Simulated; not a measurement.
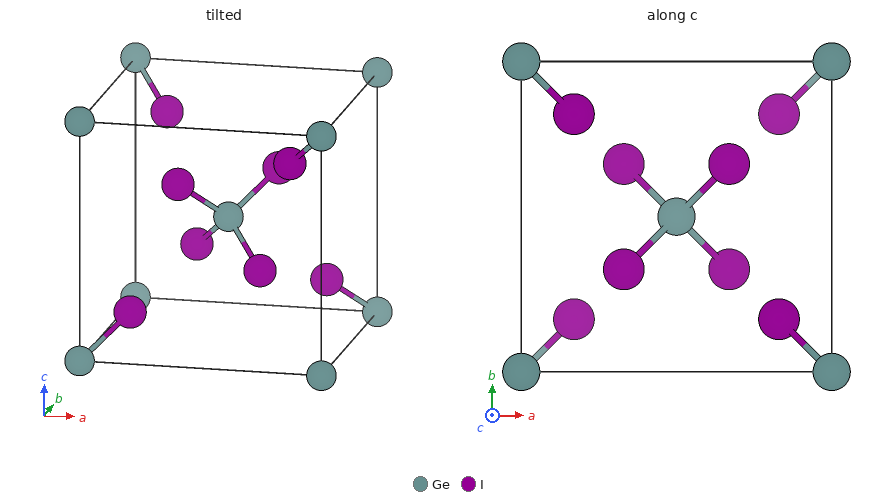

Ball-and-stick drawing of the structure, looking slightly off an axis and along the c axis. One conventional unit cell is framed, with atoms on its boundary repeated. Cell: a = 8.65 Å, b = 8.65 Å, c = 8.65 Å, α = 90.00°, β = 90.00°, γ = 90.00°.

It goes back to a structure type filled with these elements by a generator (whether the compound takes this form wasn't checked). Earlier steps of the study may have refined or changed the cell and positions. The program was used for an electronic-structure calculation on it.

Question: Caption:

Answer: Chemical formula GeI₄. Its lattice is body-centred cubic, its space group I-43m (No. 217). Counting shared atoms by their share gives 2 Ge, 8 I, or 10 atoms. Each Ge atom is coordinated by four I in a tetrahedral arrangement at about 2.5 Å. Each I atom has one Ge at about 2.5 Å around it. The bonds build separate GeI4 groups.

Calculation details: unnamed code, DFT PBE, scalar-relativistic, plane waves, PAW; plane waves up to 420 eV, k-points about 0.17 Å⁻¹ apart, Gaussian smearing of 0.02 eV, no spin polarisation.

Question: How large a gap does the method give, if there is one?

Answer: A semiconductor at this level, with a gap of 1.68 eV, direct.

Question: How charged are the atoms, by the Bader scheme?

Answer: Ge +0.89 e; I -0.22 e.

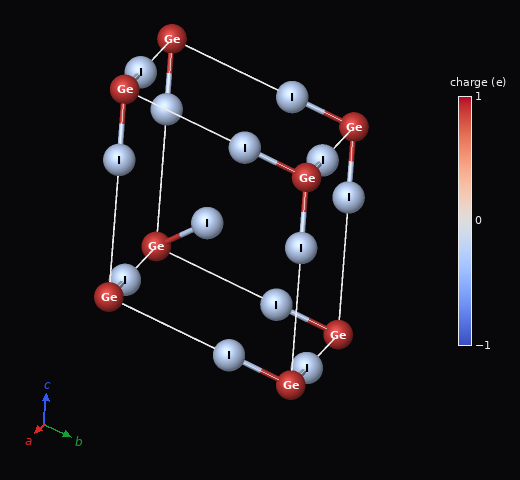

The atoms coloured by those charges. The run's cell of 5 atoms is drawn, so axes and origin can differ from the first picture.

Question: Does this geometry sit at a stationary point of the energy?

Answer: Yes. All forces vanish to within 0.01 eV/Å. The pressure is 0.0 GPa, close to zero.

Timing: the PBE single point behind this (5 atoms in its input) took 3.3 min of wall time on one thread of Arm Neoverse V1, with a peak memory of 1 GiB. The command was `dft run input.yaml --threads 1 --pin off --max-ram 2048MiB --backend cpu --events-out ev --progress --plain --runs-dir out`. The host was shared with other jobs. The program was a development build.
